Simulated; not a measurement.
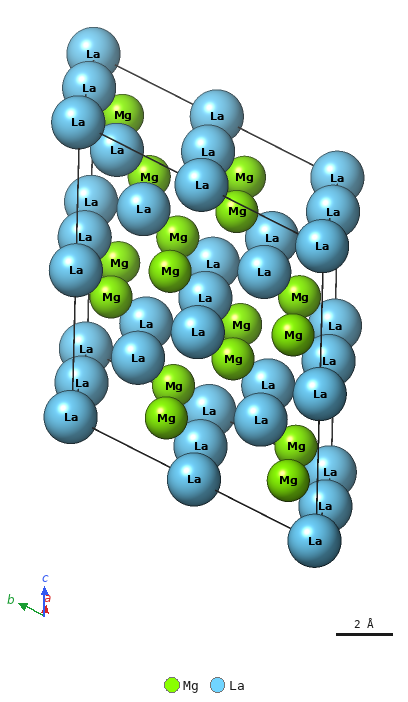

**Figure 1.** The starting structure (spheres-only view of the cell of the calculation, seen at an oblique angle). An atom can appear more than once, as a periodic image.

Geometry relaxation of LaMg (part 1 of 3)

System: LaMg (defect cell, 32 atoms in the cell).
Method: DFT PBEsol, scalar-relativistic, plane waves, PAW, no spin polarisation.

It belongs to a series of runs on one base structure; here: La_Mg+Mg_La, charge +0, atoms relaxed at the host's cell.

**The input**
```yaml
crystal:
  lattice:
    - [7.8169316336, 7.8169316336, 0.0]
    - [7.8169316336, 0.0, -7.8169316336]
    - [0.0, 7.8169316336, -7.8169316336]
  atoms:
    - { symbol: Mg, position: [0.7465579395, 0.7534049988, 0.7480760618] }
    - { symbol: La, position: [0.75, 0.75, 0.25] }
    - { symbol: La, position: [0.75, 0.25, 0.75] }
    - { symbol: La, position: [0.75, 0.25, 0.25] }
    - { symbol: La, position: [-0.0025350451, 0.0055925003, 0.0002685739] }
    - { symbol: La, position: [0.253827869, 0.7464641617, 0.7552165156] }
    - { symbol: La, position: [0.0, 0.0, 0.5] }
    - { symbol: La, position: [0.2513915731, 0.7530673873, 0.2483100177] }
    - { symbol: La, position: [0.0, 0.5, 0.0] }
    - { symbol: La, position: [0.2493461601, 0.2508715619, 0.7511849713] }
    - { symbol: La, position: [0.0, 0.5, 0.5] }
    - { symbol: La, position: [0.25, 0.25, 0.25] }
    - { symbol: La, position: [0.4999987214, -0.0075381099, 0.0058191379] }
    - { symbol: La, position: [0.5020651704, -0.0050265475, 0.4976859641] }
    - { symbol: La, position: [0.5024017695, 0.5044727386, -0.0054698846] }
    - { symbol: La, position: [0.5, 0.5, 0.5] }
    - { symbol: La, position: [0.3812308777, 0.8671020678, 0.8761015412] }
    - { symbol: Mg, position: [0.375, 0.875, 0.375] }
    - { symbol: Mg, position: [0.375, 0.375, 0.875] }
    - { symbol: Mg, position: [0.375, 0.375, 0.375] }
    - { symbol: Mg, position: [0.625, 0.125, 0.125] }
    - { symbol: Mg, position: [0.875, 0.875, 0.875] }
    - { symbol: Mg, position: [0.6200709781, 0.1257142784, 0.6334275174] }
    - { symbol: Mg, position: [0.875, 0.875, 0.375] }
    - { symbol: Mg, position: [0.6160588401, 0.6261238497, 0.1225162581] }
    - { symbol: Mg, position: [0.875, 0.375, 0.875] }
    - { symbol: Mg, position: [0.625, 0.625, 0.625] }
    - { symbol: Mg, position: [0.875, 0.375, 0.375] }
    - { symbol: Mg, position: [0.125, 0.125, 0.125] }
    - { symbol: Mg, position: [0.1300936858, 0.1213669213, 0.6196654438] }
    - { symbol: Mg, position: [0.1226489644, 0.6249995906, 0.1280504579] }
    - { symbol: Mg, position: [0.125, 0.625, 0.625] }
basis:
  ecutwfc: 420
  xc_grid: 2
kpoints:
  mp_grid: { grid: [3, 3, 3], shift: [0.0, 0.0, 0.0] }
hamiltonian:
  xc: pbesol
scf:
  occupations: { method: gaussian, width: 0.05 }
output:
  forces: true
  stress: false
  eigenvalues: true
  write_density: true
  write_potential: true
  elf: true
  volumetric_format: npy
relax:
  adjacent_minimum: "off"
  f_tol: 0.03
  max_steps: 40
```

Machine: 8 threads of Intel Xeon @ 2.50GHz (Skylake/Cascade Lake), 32 GiB of memory available, shared host.

Launched with:
```bash
dft run input.yaml --threads 8 --pin off --max-ram 14336MiB --backend cpu --events-out ev --progress --plain --runs-dir out
```

**What the program printed**
```
Engine: dft, x86_64-unknown-linux-gnu
Pseudopotentials: kind: paw
Pseudopotential: Mg, paw, valence charge 10, recommended cutoff 420 eV (normal), Mg.paw
Pseudopotential: La, paw, valence charge 11, recommended cutoff 420 eV (normal), La.paw
Functional definition: PBEsol
  exchange = pbesol_x
  correlation = pbesol_c
Crystal: 32 atoms, lattice volume = 955.298 Å³
Basis set: ecut = 420 eV, 18643 PW (Γ), exchange–correlation on 150×150×150 points (8 copies of the dense FFT grid, shifted against one another)
Bands: 202, of which v1, the nominal top of the filled ones, is band 168 counted from 1 (167 counted from 0)
Symmetry: 1 space group operations
Space group: P1 (ITA 1), of the structure as read, at distance tolerance 9.8e-5 Å
k-points: 14 of 27 (time reversal used)
Non-local potential: Mg, projectors of the file, l = 0: 3, l = 1: 2, l = 2: 1
Non-local potential: La, projectors of the file, l = 0: 3, l = 1: 2, l = 2: 2, l = 3: 3
PAW form: soft (Blöchl's): semilocal exchange-correlation on the pseudo side does not see the compensation charge
PAW frozen core: Mg, regenerated for the run's functional, and the local potential with it (the file was generated under x = pbe(κ = 0.804, μ = 0.2195149727645171), c = pbe(β = 0.06672455060314922))
PAW frozen core: La, regenerated for the run's functional, and the local potential with it (the file was generated under x = pbe(κ = 0.804, μ = 0.2195149727645171), c = pbe(β = 0.06672455060314922))
PAW one-centre angular grid: Mg, 110 points (default); XC on 64 Gauss nodes
PAW one-centre angular grid: La, 590 points (default); XC on 64 Gauss nodes
Initial density: superposition of atomic densities (neutral atoms: chi_scale 0, normalization atom), corrected by the library's trained network
Initial wavefunctions: pseudopotential atomic-orbital guess
Functional: x = pbesol(κ = 0.804, μ = 0.12345679012345678), c = pbesol(β = 0.046)
SCF iter   1: F=—  HF=-129174.873944 eV  |F-HF|=—  |Δ(HF+E_count)|=         —  Δρ=2.88e-3  dr2=2.49e-1  ethr=1.77e-3  ⟨swp⟩=11.4  Hψ=14897  notcnv=0
preconditioner: auto → Kerker (q_TF=auto, 2.292 Å⁻¹)  [metal: Δε(μ)=0.018 eV  Ē_g=2.453 eV  σ=0.050 eV  W_gap=0.20  n_scr=180 (ndim 8)  ℏωp=10.7 eV  f_vac=0.000  D(μ)=42.04/eV (n_scr^D=338)]
SCF iter   2: F=—  HF=-129174.870590 eV  |F-HF|=—  |Δ(HF+E_count)|=   3.35e-3  Δρ=1.49e-3  dr2=3.65e-2  ethr=7.42e-5  ⟨swp⟩=2.4  Hψ=4892  notcnv=0  defer=322
SCF iter   3: F=—  HF=-129174.869235 eV  |F-HF|=—  |Δ(HF+E_count)|=   1.36e-3  Δρ=4.76e-4  dr2=4.72e-3  ethr=1.09e-5  ⟨swp⟩=3.0  Hψ=4992  notcnv=0  defer=322
SCF iter   4: F=—  HF=-129174.869499 eV  |F-HF|=—  |Δ(HF+E_count)|=   2.65e-4  Δρ=1.54e-4  dr2=8.91e-4  ethr=1.40e-6  ⟨swp⟩=2.0  Hψ=3069  notcnv=0  defer=322
SCF iter   5: F=—  HF=-129174.869382 eV  |F-HF|=—  |Δ(HF+E_count)|=   1.18e-4  Δρ=5.45e-5  dr2=1.66e-4  ethr=2.65e-7  ⟨swp⟩=2.0  Hψ=3078  notcnv=0  defer=322
SCF iter   6: F=-129174.869352 eV  HF=-129174.869367 eV  |F-HF|=1.49e-5  |Δ(HF+E_count)|=   1.51e-5  Δρ=2.26e-5  dr2=1.68e-5  ethr=6.70e-9  ⟨swp⟩=28.1  Hψ=35574  notcnv=0
SCF 1 converged in 6 iterations: F = -129174.869352 eV  dr2 = 1.68e-5
  greatest PAW one-centre occupation: 1.000 electrons in one spin orbital (limit 2), on the Mg atom at site 17 (counted from 0), in its partial waves of l = 0
relax step   1: F+E_penalty+E_count = -129174.86935175 eV  Δ(F+E_penalty+E_count) = +0.000e0 eV  max|allowed force component| = 3.724e-1 eV/Å  Δτ_max = 0.0000 Å  (6 SCF iters, dr2 threshold 2.25e-5 eV, accepted)
Initial density: handed on by an earlier stage of this run
Initial wavefunctions: those handed on with the density
iter 1 solved again at ethr=9.42e-4 eV; its pass at ethr=3.10e-3 eV (dr2=3.17e0 eV) is discarded
SCF iter   1: F=—  HF=-129175.372398 eV  |F-HF|=—  |Δ(HF+E_count)|=         —  Δρ=5.64e-3  dr2=3.21e0  ethr=9.42e-4  ⟨swp⟩=1.0  Hψ=9275  notcnv=0  defer=313
preconditioner: auto → Kerker (q_TF=auto, 2.292 Å⁻¹)  [metal: Δε(μ)=0.025 eV  Ē_g=2.480 eV  σ=0.050 eV  W_gap=0.28  n_scr=180 (ndim 8)  ℏωp=10.7 eV  f_vac=0.000  D(μ)=30.38/eV (n_scr^D=228)]
SCF iter   2: F=—  HF=-129175.141601 eV  |F-HF|=—  |Δ(HF+E_count)|=   2.31e-1  Δρ=2.52e-3  dr2=5.27e-1  ethr=9.42e-4  ⟨swp⟩=3.2  Hψ=2980  notcnv=0  defer=313
SCF iter   3: F=—  HF=-129175.088967 eV  |F-HF|=—  |Δ(HF+E_count)|=   5.26e-2  Δρ=7.43e-4  dr2=3.72e-2  ethr=1.57e-4  ⟨swp⟩=2.7  Hψ=3052  notcnv=0  defer=315
SCF iter   4: F=—  HF=-129175.084379 eV  |F-HF|=—  |Δ(HF+E_count)|=   4.59e-3  Δρ=2.03e-4  dr2=1.75e-3  ethr=1.11e-5  ⟨swp⟩=2.2  Hψ=3318  notcnv=0  defer=315
SCF iter   5: F=—  HF=-129175.084758 eV  |F-HF|=—  |Δ(HF+E_count)|=   3.80e-4  Δρ=7.63e-5  dr2=2.19e-4  ethr=5.22e-7  ⟨swp⟩=2.0  Hψ=4297  notcnv=0  defer=317
SCF iter   6: F=—  HF=-129175.084733 eV  |F-HF|=—  |Δ(HF+E_count)|=   2.58e-5  Δρ=2.23e-5  dr2=1.01e-5  ethr=6.53e-8  ⟨swp⟩=2.0  Hψ=3019  notcnv=0  defer=317
SCF iter   7: F=-129175.084729 eV  HF=-129175.084731 eV  |F-HF|=2.09e-6  |Δ(HF+E_count)|=   1.62e-6  Δρ=6.65e-6  dr2=2.33e-6  ethr=2.58e-9  ⟨swp⟩=29.0  Hψ=34500  notcnv=0
SCF 2 converged in 7 iterations: F = -129175.084729 eV  dr2 = 2.33e-6
  greatest PAW one-centre occupation: 1.000 electrons in one spin orbital (limit 2), on the Mg atom at site 20 (counted from 0), in its partial waves of l = 0
relax step   2: F+E_penalty+E_count = -129175.08472885 eV  Δ(F+E_penalty+E_count) = -2.154e-1 eV  max|allowed force component| = 1.101e-1 eV/Å  Δτ_max = 0.1372 Å  (7 SCF iters, dr2 threshold 8.67e-6 eV, accepted)
iter 1 solved again at ethr=3.27e-4 eV; its pass at ethr=3.10e-3 eV (dr2=1.10e0 eV) is discarded
SCF iter   1: F=—  HF=-129175.257545 eV  |F-HF|=—  |Δ(HF+E_count)|=         —  Δρ=4.13e-3  dr2=1.15e0  ethr=3.27e-4  ⟨swp⟩=1.0  Hψ=9091  notcnv=0  defer=323
preconditioner: auto → Kerker (q_TF=auto, 2.292 Å⁻¹)  [metal: Δε(μ)=0.010 eV  Ē_g=2.470 eV  σ=0.050 eV  W_gap=0.11  n_scr=180 (ndim 8)  ℏωp=10.7 eV  f_vac=0.000  D(μ)=34.65/eV (n_scr^D=282)]
SCF iter   2: F=—  HF=-129175.162968 eV  |F-HF|=—  |Δ(HF+E_count)|=   9.46e-2  Δρ=1.85e-3  dr2=1.49e-1  ethr=3.27e-4  ⟨swp⟩=3.1  Hψ=3024  notcnv=0  defer=323
SCF iter   3: F=—  HF=-129175.142968 eV  |F-HF|=—  |Δ(HF+E_count)|=   2.00e-2  Δρ=6.50e-4  dr2=2.09e-2  ethr=4.44e-5  ⟨swp⟩=2.0  Hψ=3094  notcnv=0  defer=323
SCF iter   4: F=—  HF=-129175.140255 eV  |F-HF|=—  |Δ(HF+E_count)|=   2.71e-3  Δρ=1.78e-4  dr2=1.03e-3  ethr=6.23e-6  ⟨swp⟩=2.0  Hψ=3754  notcnv=0  defer=323
SCF iter   5: F=—  HF=-129175.140114 eV  |F-HF|=—  |Δ(HF+E_count)|=   1.40e-4  Δρ=6.41e-5  dr2=8.80e-5  ethr=3.07e-7  ⟨swp⟩=2.0  Hψ=3974  notcnv=0  defer=323
SCF iter   6: F=—  HF=-129175.140693 eV  |F-HF|=—  |Δ(HF+E_count)|=   5.79e-4  Δρ=1.59e-5  dr2=5.92e-6  ethr=2.62e-8  ⟨swp⟩=2.0  Hψ=3615  notcnv=0  defer=329
SCF iter   7: F=—  HF=-129175.140692 eV  |F-HF|=—  |Δ(HF+E_count)|=   5.06e-7  Δρ=5.22e-6  dr2=1.03e-6  ethr=1.76e-9  ⟨swp⟩=2.0  Hψ=3753  notcnv=0  defer=329
SCF iter   8: F=-129175.140692 eV  HF=-129175.140692 eV  |F-HF|=5.88e-8  |Δ(HF+E_count)|=   1.31e-7  Δρ=1.53e-6  dr2=7.74e-8  ethr=2.98e-11  ⟨swp⟩=24.4  Hψ=28923  notcnv=0
SCF 3 converged in 8 iterations: F = -129175.140692 eV  dr2 = 7.74e-8
relax step   3: F+E_penalty+E_count = -129175.14069229 eV  Δ(F+E_penalty+E_count) = -5.596e-2 eV  max|allowed force component| = 3.940e-2 eV/Å  Δτ_max = 0.1990 Å  (8 SCF iters, accepted)
iter 1 solved again at ethr=7.57e-5 eV; its pass at ethr=3.10e-3 eV (dr2=2.54e-1 eV) is discarded
SCF iter   1: F=—  HF=-129175.192051 eV  |F-HF|=—  |Δ(HF+E_count)|=         —  Δρ=2.68e-3  dr2=2.61e-1  ethr=7.57e-5  ⟨swp⟩=1.2  Hψ=9079  notcnv=0  defer=331
preconditioner: auto → Kerker (q_TF=auto, 2.292 Å⁻¹)  [metal: Δε(μ)=0.008 eV  Ē_g=2.470 eV  σ=0.050 eV  W_gap=0.09  n_scr=180 (ndim 8)  ℏωp=10.7 eV  f_vac=0.000  D(μ)=33.89/eV (n_scr^D=258)]
SCF iter   2: F=—  HF=-129175.165300 eV  |F-HF|=—  |Δ(HF+E_count)|=   2.68e-2  Δρ=1.43e-3  dr2=5.65e-2  ethr=7.57e-5  ⟨swp⟩=2.0  Hψ=2901  notcnv=0  defer=331
SCF iter   3: F=—  HF=-129175.155336 eV  |F-HF|=—  |Δ(HF+E_count)|=   9.96e-3  Δρ=3.16e-4  dr2=3.81e-3  ethr=1.68e-5  ⟨swp⟩=2.0  Hψ=3863  notcnv=0  defer=331
SCF iter   4: F=—  HF=-129175.154799 eV  |F-HF|=—  |Δ(HF+E_count)|=   5.37e-4  Δρ=9.95e-5  dr2=2.92e-4  ethr=1.14e-6  ⟨swp⟩=2.0  Hψ=3925  notcnv=0  defer=331
SCF iter   5: F=—  HF=-129175.154782 eV  |F-HF|=—  |Δ(HF+E_count)|=   1.73e-5  Δρ=3.67e-5  dr2=7.60e-5  ethr=8.70e-8  ⟨swp⟩=2.0  Hψ=3572  notcnv=0  defer=331
SCF iter   6: F=—  HF=-129175.155388 eV  |F-HF|=—  |Δ(HF+E_count)|=   6.06e-4  Δρ=1.20e-5  dr2=2.39e-6  ethr=2.26e-8  ⟨swp⟩=2.0  Hψ=3107  notcnv=0  defer=331
SCF iter   7: F=—  HF=-129175.155387 eV  |F-HF|=—  |Δ(HF+E_count)|=   1.11e-7  Δρ=2.69e-6  dr2=2.49e-7  ethr=7.12e-10  ⟨swp⟩=2.0  Hψ=3836  notcnv=0  defer=331
SCF iter   8: F=-129175.155387 eV  HF=-129175.155387 eV  |F-HF|=1.69e-8  |Δ(HF+E_count)|=   2.29e-8  Δρ=1.02e-6  dr2=2.63e-8  ethr=2.98e-11  ⟨swp⟩=23.9  Hψ=24410  notcnv=0
SCF 4 converged in 8 iterations: F = -129175.155387 eV  dr2 = 2.63e-8
relax step   4: F+E_penalty+E_count = -129175.15538738 eV  Δ(F+E_penalty+E_count) = -1.470e-2 eV  max|allowed force component| = 5.716e-2 eV/Å  Δτ_max = 0.1423 Å  (8 SCF iters, accepted)
SCF iter   1: F=—  HF=-129175.170900 eV  |F-HF|=—  |Δ(HF+E_count)|=         —  Δρ=1.26e-3  dr2=8.28e-2  ethr=8.85e-5  ⟨swp⟩=4.1  Hψ=5225  notcnv=0  defer=326
preconditioner: auto → Kerker (q_TF=auto, 2.292 Å⁻¹)  [metal: Δε(μ)=0.004 eV  Ē_g=2.470 eV  σ=0.050 eV  W_gap=0.05  n_scr=180 (ndim 8)  ℏωp=10.7 eV  f_vac=0.000  D(μ)=33.77/eV (n_scr^D=258)]
SCF iter   2: F=—  HF=-129175.162893 eV  |F-HF|=—  |Δ(HF+E_count)|=   8.01e-3  Δρ=6.47e-4  dr2=1.78e-2  ethr=2.46e-5  ⟨swp⟩=1.5  Hψ=3312  notcnv=0  defer=320
SCF iter   3: F=—  HF=-129175.160298 eV  |F-HF|=—  |Δ(HF+E_count)|=   2.60e-3  Δρ=1.36e-4  dr2=6.86e-4  ethr=5.29e-6  ⟨swp⟩=2.0  Hψ=3702  notcnv=0  defer=320
SCF iter   4: F=—  HF=-129175.160192 eV  |F-HF|=—  |Δ(HF+E_count)|=   1.06e-4  Δρ=4.06e-5  dr2=4.86e-5  ethr=2.04e-7  ⟨swp⟩=2.0  Hψ=3937  notcnv=0  defer=320
SCF iter   5: F=—  HF=-129175.160798 eV  |F-HF|=—  |Δ(HF+E_count)|=   6.06e-4  Δρ=1.60e-5  dr2=1.55e-5  ethr=1.45e-8  ⟨swp⟩=2.0  Hψ=3822  notcnv=0  defer=320
SCF iter   6: F=—  HF=-129175.160797 eV  |F-HF|=—  |Δ(HF+E_count)|=   1.15e-6  Δρ=5.30e-6  dr2=5.20e-7  ethr=4.61e-9  ⟨swp⟩=2.0  Hψ=2853  notcnv=0  defer=320
SCF iter   7: F=-129175.160797 eV  HF=-129175.160797 eV  |F-HF|=6.31e-8  |Δ(HF+E_count)|=   4.83e-8  Δρ=1.29e-6  dr2=7.31e-8  ethr=2.98e-11  ⟨swp⟩=24.1  Hψ=26448  notcnv=0
SCF 5 converged in 7 iterations: F = -129175.160797 eV  dr2 = 7.31e-8
relax step   5: F+E_penalty+E_count = -129175.16079699 eV  Δ(F+E_penalty+E_count) = -5.410e-3 eV  max|allowed force component| = 1.453e-2 eV/Å  Δτ_max = 0.0485 Å  (7 SCF iters, accepted)
SCF iter   1: F=—  HF=-129175.162375 eV  |F-HF|=—  |Δ(HF+E_count)|=         —  Δρ=7.06e-4  dr2=1.94e-2  ethr=1.11e-4  ⟨swp⟩=3.9  Hψ=4220  notcnv=0  defer=325
preconditioner: auto → Kerker (q_TF=auto, 2.292 Å⁻¹)  [metal: Δε(μ)=0.004 eV  Ē_g=2.471 eV  σ=0.050 eV  W_gap=0.05  n_scr=180 (ndim 8)  ℏωp=10.7 eV  f_vac=0.000  D(μ)=33.97/eV (n_scr^D=258)]
SCF iter   2: F=—  HF=-129175.160727 eV  |F-HF|=—  |Δ(HF+E_count)|=   1.65e-3  Δρ=3.70e-4  dr2=4.18e-3  ethr=5.77e-6  ⟨swp⟩=1.9  Hψ=3329  notcnv=0  defer=325
SCF iter   3: F=—  HF=-129175.160080 eV  |F-HF|=—  |Δ(HF+E_count)|=   6.47e-4  Δρ=7.59e-5  dr2=1.93e-4  ethr=1.24e-6  ⟨swp⟩=2.0  Hψ=3758  notcnv=0  defer=325
SCF iter   4: F=—  HF=-129175.160050 eV  |F-HF|=—  |Δ(HF+E_count)|=   2.96e-5  Δρ=2.42e-5  dr2=1.44e-5  ethr=5.74e-8  ⟨swp⟩=2.0  Hψ=4654  notcnv=0  defer=325
SCF iter   5: F=—  HF=-129175.160670 eV  |F-HF|=—  |Δ(HF+E_count)|=   6.20e-4  Δρ=7.91e-6  dr2=3.58e-6  ethr=4.29e-9  ⟨swp⟩=2.0  Hψ=3764  notcnv=0  defer=325
SCF iter   6: F=—  HF=-129175.160670 eV  |F-HF|=—  |Δ(HF+E_count)|=   2.83e-7  Δρ=2.63e-6  dr2=1.42e-7  ethr=1.07e-9  ⟨swp⟩=2.0  Hψ=2879  notcnv=0  defer=325
SCF iter   7: F=-129175.160670 eV  HF=-129175.160670 eV  |F-HF|=1.24e-8  |Δ(HF+E_count)|=   1.44e-8  Δρ=7.05e-7  dr2=1.53e-8  ethr=2.98e-11  ⟨swp⟩=22.6  Hψ=25271  notcnv=0
SCF 6 converged in 7 iterations: F = -129175.160670 eV  dr2 = 1.53e-8
relax step   6: F+E_penalty+E_count = -129175.16066989 eV  Δ(F+E_penalty+E_count) = +1.271e-4 eV  max|allowed force component| = 2.560e-2 eV/Å  Δτ_max = 0.0456 Å  (7 SCF iters, accepted)
```

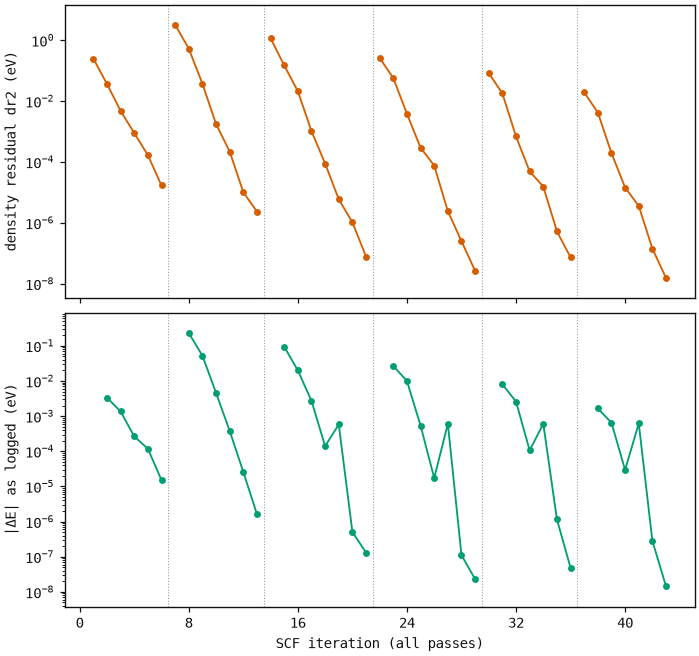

**Figure 2.** Convergence of the self-consistent field: density residual dr2 and size of the energy change against the SCF iteration. The dotted lines part the SCF passes of the relaxation: geometry steps, rejected trials and re-solves on a re-selected basis. The 6 passes take 6 to 8 iterations each, 43 in all.

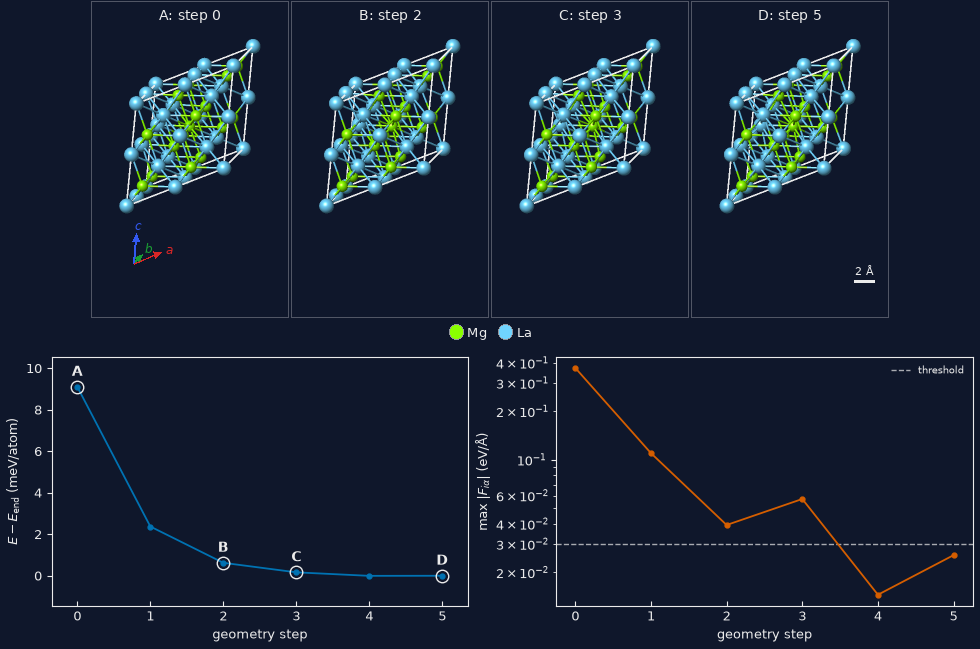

**Figure 3.** Frames of the relaxation (ball-and-stick view of the cell of the calculation (origin shifted), seen slightly off an axis) above the curves, on which the letters mark them (the first geometry is step 0 here and step 1 in the log).

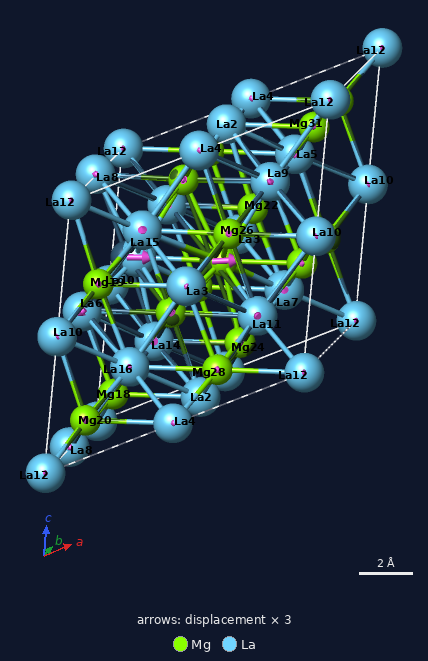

**Figure 4.** Start (faint) and end (solid) with the displacements as pink arrows, magnified 3 times (ball-and-stick view of the cell of the calculation (origin shifted), seen slightly off an axis). The energy falls by 9.1 meV per atom in 5 geometry steps. The largest force component goes from 0.37 to 0.026 eV/Å. Mg1 moves most: 0.39 Å. By element the largest moves are Mg 0.39 Å, La 0.38 Å. The lattice vectors keep their values. Among the contacts that change: La5–La17 3.465 → 3.919 Å, Mg1–Mg32 3.416 → 3.086 Å, Mg1–La9 3.950 → 3.630 Å, La17–Mg27 3.856 → 3.541 Å. (Atoms are counted from 1 in the order of the input.)

Time and hardware: the PBEsol relaxation behind this (32 atoms in its input) took 6 min (wall time) on 8 threads of Intel Xeon Platinum 8259CL (Skylake/Cascade Lake). The machine was shared with other jobs. The program was a development build.
